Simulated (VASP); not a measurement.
# WC (Fd-3m) in VASP: a series of runs, part 2 of 3

VASP 6.6.1. The steps go on from the part before.

### Step 3. Band structure, AM05

The input, POSCAR:

```
WC
1.0
    0.0000000000      2.8868000000      2.8868000000
    2.8868000000      0.0000000000      2.8868000000
    2.8868000000      2.8868000000      0.0000000000
W C
2 2
Direct
    0.5000000000      0.5000000000      0.5000000000
    0.7500000000      0.7500000000      0.7500000000
    0.0000000000      0.0000000000      0.0000000000
    0.2500000000      0.2500000000      0.2500000000
```

The input, INCAR.step1:

```
SYSTEM = WC
ALGO     = Fast           ! electronic algorithm
EDIFF    = 1E-6           ! SCF threshold, eV
ENCUT    = 520            ! plane-wave cutoff, eV
GGA      = AM             ! functional
ISIF     = 2              ! what is computed and relaxed
ISMEAR   = -1             ! smearing method
LASPH    = .TRUE.         ! aspherical terms in the spheres
LCHARG   = .TRUE.         ! write CHGCAR
LMAXMIX  = 4              ! l up to which the mixer works
LREAL    = .FALSE.        ! projectors in reciprocal space
LWAVE    = .FALSE.        ! write WAVECAR
NELM     = 80             ! most SCF steps
PREC     = Accurate       ! precision mode
SIGMA    = 0.05           ! smearing width, eV
```

The input, KPOINTS.step1:

```
k-points
0
G
  6 6 6
  0 0 0
```

The input, INCAR.step2:

```
SYSTEM = WC
ALGO     = Fast           ! electronic algorithm
EDIFF    = 1E-6           ! SCF threshold, eV
ENCUT    = 520            ! plane-wave cutoff, eV
GGA      = AM             ! functional
ICHARG   = 11             ! starting density
ISIF     = 2              ! what is computed and relaxed
ISMEAR   = 0              ! smearing method
LASPH    = .TRUE.         ! aspherical terms in the spheres
LCHARG   = .FALSE.        ! write CHGCAR
LMAXMIX  = 4              ! l up to which the mixer works
LREAL    = .FALSE.        ! projectors in reciprocal space
LWAVE    = .FALSE.        ! write WAVECAR
NELM     = 80             ! most SCF steps
PREC     = Accurate       ! precision mode
SIGMA    = 0.05           ! smearing width, eV
```

The input, KPOINTS.step2:

```
path GXWKGLUWLK,UX
10
line-mode
reciprocal
 0.0000000000  0.0000000000  0.0000000000  G
 0.5000000000  0.0000000000  0.5000000000  X

 0.5000000000  0.0000000000  0.5000000000  X
 0.5000000000  0.2500000000  0.7500000000  W

 0.5000000000  0.2500000000  0.7500000000  W
 0.3750000000  0.3750000000  0.7500000000  K

 0.3750000000  0.3750000000  0.7500000000  K
 0.0000000000  0.0000000000  0.0000000000  G

 0.0000000000  0.0000000000  0.0000000000  G
 0.5000000000  0.5000000000  0.5000000000  L

 0.5000000000  0.5000000000  0.5000000000  L
 0.6250000000  0.2500000000  0.6250000000  U

 0.6250000000  0.2500000000  0.6250000000  U
 0.5000000000  0.2500000000  0.7500000000  W

 0.5000000000  0.2500000000  0.7500000000  W
 0.5000000000  0.5000000000  0.5000000000  L

 0.5000000000  0.5000000000  0.5000000000  L
 0.3750000000  0.3750000000  0.7500000000  K

 0.6250000000  0.2500000000  0.6250000000  U
 0.5000000000  0.0000000000  0.5000000000  X
```

Potentials or basis: VASP PAW PBE potentials, release 64 (W_sv, C).

Launch:

```bash
$ cat potpaw_PBE.64/W_sv/POTCAR potpaw_PBE.64/C/POTCAR > POTCAR
$ cp INCAR.step1 INCAR
$ cp KPOINTS.step1 KPOINTS
$ mpirun -np 1 vasp_std > vasp.out
$ cp INCAR.step2 INCAR
$ cp KPOINTS.step2 KPOINTS
$ mpirun -np 1 vasp_std > vasp.out
```

Wall time 54 s (1 thread of Intel Xeon 6975P-C (Granite Rapids), shared host); peak memory 0.22 GiB.

The run converged. Its results:

```
Band gap along the path : none (metal or under the smearing width)
```

Levels at the corners of the path, in eV from the Fermi level:
| point | band 14 | band 15 | band 16 | band 17 | band 18 | band 19 | band 20 | band 21 | band 22 |
| --- | --- | --- | --- | --- | --- | --- | --- | --- | --- |
| Γ | -3.45 | -3.45 | -2.96 | -2.96 | -2.96 | 1.07 | 1.41 | 1.41 | 1.41 |
| X | -4.34 | -1.71 | -1.71 | -0.39 | -0.39 | -0.23 | -0.23 | 0.38 | 0.38 |
| X | -4.34 | -1.71 | -1.71 | -0.39 | -0.39 | -0.23 | -0.23 | 0.38 | 0.38 |
| W | -3.34 | -2.28 | -2.28 | -0.95 | -0.95 | 0.48 | 0.48 | 1.64 | 1.64 |
| W | -3.34 | -2.28 | -2.28 | -0.95 | -0.95 | 0.48 | 0.48 | 1.64 | 1.64 |
| K | -2.65 | -2.13 | -1.83 | -1.50 | -1.49 | 0.52 | 0.86 | 0.94 | 1.98 |
| K | -2.65 | -2.13 | -1.83 | -1.50 | -1.49 | 0.52 | 0.86 | 0.94 | 1.98 |
| Γ | -3.45 | -3.45 | -2.96 | -2.96 | -2.96 | 1.07 | 1.41 | 1.41 | 1.41 |
| Γ | -3.45 | -3.45 | -2.96 | -2.96 | -2.96 | 1.07 | 1.41 | 1.41 | 1.41 |
| L | -3.33 | -3.33 | -2.37 | 0.43 | 0.43 | 1.56 | 1.56 | 1.65 | 2.37 |
| L | -3.33 | -3.33 | -2.37 | 0.43 | 0.43 | 1.56 | 1.56 | 1.65 | 2.37 |
| U | -2.65 | -2.13 | -1.83 | -1.50 | -1.49 | 0.52 | 0.86 | 0.94 | 1.98 |
| U | -2.65 | -2.13 | -1.83 | -1.50 | -1.49 | 0.52 | 0.86 | 0.94 | 1.98 |
| W | -3.34 | -2.28 | -2.28 | -0.95 | -0.95 | 0.48 | 0.48 | 1.64 | 1.64 |
| W | -3.34 | -2.28 | -2.28 | -0.95 | -0.95 | 0.48 | 0.48 | 1.64 | 1.64 |
| L | -3.33 | -3.33 | -2.37 | 0.43 | 0.43 | 1.56 | 1.56 | 1.65 | 2.37 |
| L | -3.33 | -3.33 | -2.37 | 0.43 | 0.43 | 1.56 | 1.56 | 1.65 | 2.37 |
| K | -2.65 | -2.13 | -1.83 | -1.50 | -1.49 | 0.52 | 0.86 | 0.94 | 1.98 |
| U | -2.65 | -2.13 | -1.83 | -1.50 | -1.49 | 0.52 | 0.86 | 0.94 | 1.98 |
| X | -4.34 | -1.71 | -1.71 | -0.39 | -0.39 | -0.23 | -0.23 | 0.38 | 0.38 |

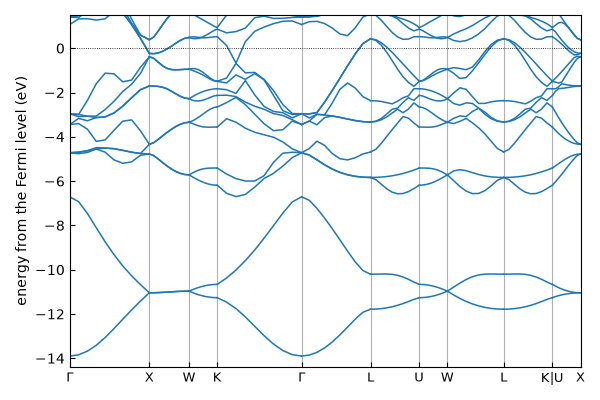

Bands along the path. Deeper bands lie below the picture.

Caveat: the PAW data sets were made with another functional, which shifts forces and pressure a little; spin-orbit coupling is left out, which moves the levels of the heavy elements.

### Step 4. Band structure, PW91

POSCAR is that of step 3.

Edit INCAR.step1 of step 3 so:

```diff
@@ -4,3 +4,3 @@
 ENCUT    = 520            ! plane-wave cutoff, eV
-GGA      = AM             ! functional
+GGA      = 91             ! functional
 ISIF     = 2              ! what is computed and relaxed
```

KPOINTS.step1 is that of step 3.

Edit INCAR.step2 of step 3 so:

```diff
@@ -4,3 +4,3 @@
 ENCUT    = 520            ! plane-wave cutoff, eV
-GGA      = AM             ! functional
+GGA      = 91             ! functional
 ICHARG   = 11             ! starting density
```

KPOINTS.step2 is that of step 3.

Launch:

```bash
$ cat potpaw_PBE.64/W_sv/POTCAR potpaw_PBE.64/C/POTCAR > POTCAR
$ cp INCAR.step1 INCAR
$ cp KPOINTS.step1 KPOINTS
$ mpirun -np 1 vasp_std > vasp.out
$ cp INCAR.step2 INCAR
$ cp KPOINTS.step2 KPOINTS
$ mpirun -np 1 vasp_std > vasp.out
```

It took 53 s on 1 thread of Intel Xeon 6975P-C (Granite Rapids), shared host; peak memory 0.22 GiB.

The run converged. Its results:

```
Band gap along the path : none (metal or under the smearing width)
```

Levels at the corners of the path, in eV from the Fermi level:
```
point  band 15  band 16  band 17  band 18  band 19  band 20  band 21  band 22
    Γ    -3.39    -2.91    -2.91    -2.91     1.09     1.38     1.38     1.38
    X    -1.70    -1.70    -0.43    -0.43    -0.19    -0.19     0.36     0.36
    X    -1.70    -1.70    -0.43    -0.43    -0.19    -0.19     0.36     0.36
    W    -2.32    -2.32    -0.93    -0.93     0.49     0.49     1.64     1.64
    W    -2.32    -2.32    -0.93    -0.93     0.49     0.49     1.64     1.64
    K    -2.15    -1.85    -1.48    -1.47     0.50     0.86     0.96     1.96
    K    -2.15    -1.85    -1.48    -1.47     0.50     0.86     0.96     1.96
    Γ    -3.39    -2.91    -2.91    -2.91     1.09     1.38     1.38     1.38
    Γ    -3.39    -2.91    -2.91    -2.91     1.09     1.38     1.38     1.38
    L    -3.33    -2.36     0.47     0.47     1.56     1.56     1.59     2.34
    L    -3.33    -2.36     0.47     0.47     1.56     1.56     1.59     2.34
    U    -2.15    -1.85    -1.48    -1.47     0.50     0.86     0.96     1.97
    U    -2.15    -1.85    -1.48    -1.47     0.50     0.86     0.96     1.96
    W    -2.32    -2.32    -0.93    -0.93     0.49     0.49     1.64     1.64
    W    -2.32    -2.32    -0.93    -0.93     0.49     0.49     1.64     1.64
    L    -3.33    -2.36     0.47     0.47     1.56     1.56     1.59     2.34
    L    -3.33    -2.36     0.47     0.47     1.56     1.56     1.59     2.34
    K    -2.15    -1.85    -1.48    -1.47     0.50     0.86     0.96     1.96
    U    -2.15    -1.85    -1.48    -1.47     0.50     0.86     0.96     1.96
    X    -1.70    -1.70    -0.43    -0.43    -0.19    -0.19     0.36     0.36
```

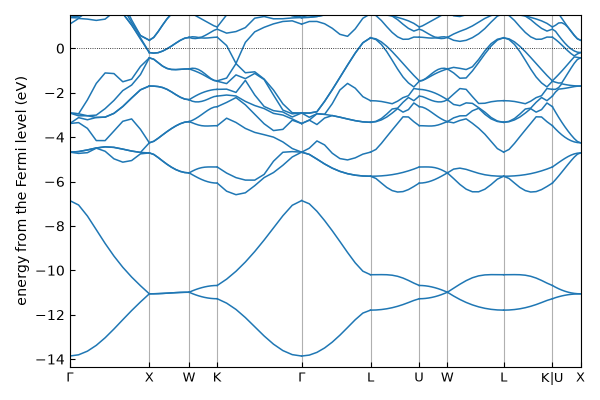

Bands along the path. Deeper bands lie below the picture.

Caveat: the PAW data sets were made with another functional, which shifts forces and pressure a little; spin-orbit coupling is left out, which moves the levels of the heavy elements.

### Step 5. Band structure, r2SCAN

The input, INCAR:

```
SYSTEM = WC
ALGO     = Normal         ! electronic algorithm
EDIFF    = 1E-6           ! SCF threshold, eV
ENCUT    = 520            ! plane-wave cutoff, eV
ISIF     = 2              ! what is computed and relaxed
ISMEAR   = -1             ! smearing method
LASPH    = .TRUE.         ! aspherical terms in the spheres
LCHARG   = .FALSE.        ! write CHGCAR
LMAXMIX  = 4              ! l up to which the mixer works
LMIXTAU  = .TRUE.       
LREAL    = .FALSE.        ! projectors in reciprocal space
LWAVE    = .FALSE.        ! write WAVECAR
METAGGA  = R2SCAN         ! meta-GGA
NELM     = 80             ! most SCF steps
PREC     = Accurate       ! precision mode
SIGMA    = 0.05           ! smearing width, eV
```

The input, KPOINTS:

```
k-points
0
G
  6 6 6
  0 0 0
```

POSCAR is that of step 4.

The input, KPOINTS_OPT:

```
path GXWKGLUWLK,UX
10
line-mode
reciprocal
 0.0000000000  0.0000000000  0.0000000000  G
 0.5000000000  0.0000000000  0.5000000000  X

 0.5000000000  0.0000000000  0.5000000000  X
 0.5000000000  0.2500000000  0.7500000000  W

 0.5000000000  0.2500000000  0.7500000000  W
 0.3750000000  0.3750000000  0.7500000000  K

 0.3750000000  0.3750000000  0.7500000000  K
 0.0000000000  0.0000000000  0.0000000000  G

 0.0000000000  0.0000000000  0.0000000000  G
 0.5000000000  0.5000000000  0.5000000000  L

 0.5000000000  0.5000000000  0.5000000000  L
 0.6250000000  0.2500000000  0.6250000000  U

 0.6250000000  0.2500000000  0.6250000000  U
 0.5000000000  0.2500000000  0.7500000000  W

 0.5000000000  0.2500000000  0.7500000000  W
 0.5000000000  0.5000000000  0.5000000000  L

 0.5000000000  0.5000000000  0.5000000000  L
 0.3750000000  0.3750000000  0.7500000000  K

 0.6250000000  0.2500000000  0.6250000000  U
 0.5000000000  0.0000000000  0.5000000000  X
```

Potentials or basis: VASP PAW PBE potentials, release 64 (W_sv, C).

Launch:

```bash
$ cat potpaw_PBE.64/W_sv/POTCAR potpaw_PBE.64/C/POTCAR > POTCAR
$ mpirun -np 1 vasp_std > vasp.out
```

OUTCAR:

```text
SYSTEM = WC
   EDIFF = 1E-6
   ENCUT = 520
   ISIF = 2
   ISMEAR = -1
   LASPH = .TRUE.
   LREAL = .FALSE.
   METAGGA = R2SCAN
   NELM = 80
   PREC = Accurate

 ion  position               nearest neighbor table
   1  0.500  0.500  0.500-   4 2.50   4 2.50   4 2.50   2 2.50   2 2.50   2 2.50   4 2.50   2 2.50

   2  0.750  0.750  0.750-   1 2.50   1 2.50   1 2.50   3 2.50   3 2.50   3 2.50   3 2.50   1 2.50

   3  0.000  0.000  0.000-   2 2.50   2 2.50   2 2.50   2 2.50
   4  0.250  0.250  0.250-   1 2.50   1 2.50   1 2.50   1 2.50

  LATTYP: Found a face centered cubic cell.
[... 590 lines left out ...]
  --------------------------------------------------------------------------------------
  -------------------------------------------------------------------------------------
  Total       -0.4836420     -0.4836420     -0.4836420      0.0000000     -0.0000000      0.0000000
  in kB      -16.1047688    -16.1047688    -16.1047688      0.0000000     -0.0000000      0.0000000
  external PRESSURE =     -16.1047688 kB  Pullay stress =       0.0000000 kB

 VOLUME and BASIS-vectors are now :
 -----------------------------------------------------------------------------
  energy-cutoff  :      520.00
  volume of cell :       48.11
      direct lattice vectors                 reciprocal lattice vectors
     0.000000000  2.886800000  2.886800000    -0.173202162  0.173202162  0.173202162
     2.886800000  0.000000000  2.886800000     0.173202162 -0.173202162  0.173202162
     2.886800000  2.886800000  0.000000000     0.173202162  0.173202162 -0.173202162

 POSITION                                       TOTAL-FORCE (eV/Angst)
 -----------------------------------------------------------------------------------
      2.88680      2.88680      2.88680        -0.000000     -0.000000     -0.000000
      4.33020      4.33020      4.33020         0.000000      0.000000      0.000000
      0.00000      0.00000      0.00000        -0.000000     -0.000000      0.000000
      1.44340      1.44340      1.44340        -0.000000     -0.000000     -0.000000
 -----------------------------------------------------------------------------------
    total drift:                                0.000000     -0.000000     -0.000000

  FREE ENERGIE OF THE ION-ELECTRON SYSTEM (eV)
  ---------------------------------------------------
  free  energy   TOTEN  =      -112.9138255482 eV

  energy  without entropy=     -112.9058273832  energy(sigma->0) =     -112.90982647
```

stdout:

```text
POSCAR found type information on POSCAR W C
 POSCAR found :  2 types and       4 ions
 scaLAPACK will be used
 -----------------------------------------------------------------------------
|                                                                             |
|                                                                             |
|     You enforced a specific xc type in the INCAR file but a different       |
|     I HOPE YOU KNOW WHAT YOU ARE DOING!                                     |
|                                                                             |
 -----------------------------------------------------------------------------

 LDA part: xc-table for (None), standard interpolation
 POSCAR, INCAR and KPOINTS ok, starting setup
 FFT: planning ... GRIDC
 FFT: planning ... GRID_SOFT
 FFT: planning ... GRID
 WAVECAR not read
 entering main loop
 Start KPOINTS_OPT (optional k-point list driver)
k-point batch [1-16\100]
k-point batch [17-32\100]
k-point batch [33-48\100]
k-point batch [49-64\100]
k-point batch [65-80\100]
k-point batch [81-96\100]
k-point batch [97-100\100]
```

It took 2.3 min on 1 thread of Intel Xeon 6975P-C (Granite Rapids), shared host; peak memory 0.17 GiB.

Results:

- Free energy: -112.9138 eV
- Pressure: -1.6 GPa
- Band gap along the path: none (metal or under the smearing width)

Levels at the corners of the path, in eV from the Fermi level:
```csv
point,band 14,band 15,band 16,band 17,band 18,band 19,band 20,band 21,band 22
Γ,-3.40,-3.40,-3.12,-3.12,-3.12,1.16,1.36,1.36,1.36
X,-4.52,-1.94,-1.94,-0.43,-0.43,-0.05,-0.05,0.38,0.38
X,-4.52,-1.94,-1.94,-0.43,-0.43,-0.05,-0.05,0.38,0.38
W,-3.47,-2.52,-2.52,-1.08,-1.08,0.61,0.61,1.81,1.81
W,-3.47,-2.52,-2.52,-1.08,-1.08,0.61,0.61,1.81,1.81
K,-2.79,-2.29,-2.08,-1.71,-1.49,0.54,0.98,1.13,2.15
K,-2.79,-2.29,-2.08,-1.71,-1.49,0.54,0.98,1.13,2.15
Γ,-3.40,-3.40,-3.12,-3.12,-3.12,1.16,1.36,1.36,1.36
Γ,-3.40,-3.40,-3.12,-3.12,-3.12,1.16,1.36,1.36,1.36
L,-3.54,-3.54,-2.57,0.40,0.40,1.71,1.74,1.74,2.41
L,-3.54,-3.54,-2.57,0.40,0.40,1.71,1.74,1.74,2.41
U,-2.79,-2.29,-2.08,-1.71,-1.49,0.54,0.98,1.13,2.15
U,-2.79,-2.29,-2.08,-1.71,-1.49,0.54,0.98,1.13,2.15
W,-3.47,-2.52,-2.52,-1.08,-1.08,0.61,0.61,1.81,1.81
W,-3.47,-2.52,-2.52,-1.08,-1.08,0.61,0.61,1.81,1.81
L,-3.54,-3.54,-2.57,0.40,0.40,1.71,1.74,1.74,2.41
L,-3.54,-3.54,-2.57,0.40,0.40,1.71,1.74,1.74,2.41
K,-2.79,-2.29,-2.08,-1.71,-1.49,0.54,0.98,1.13,2.15
U,-2.79,-2.29,-2.08,-1.71,-1.49,0.54,0.98,1.13,2.15
X,-4.52,-1.94,-1.94,-0.43,-0.43,-0.05,-0.05,0.38,0.38
```

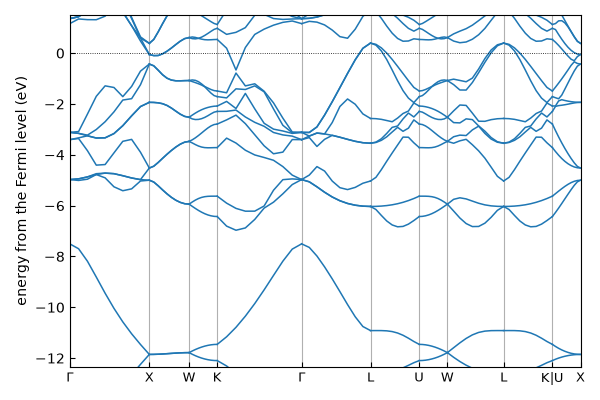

Bands along the path. Deeper bands lie below the picture.

Caveat: the PAW data sets were made with another functional, which shifts forces and pressure a little; spin-orbit coupling is left out, which moves the levels of the heavy elements.

(Part 2 of 3 ends here.)
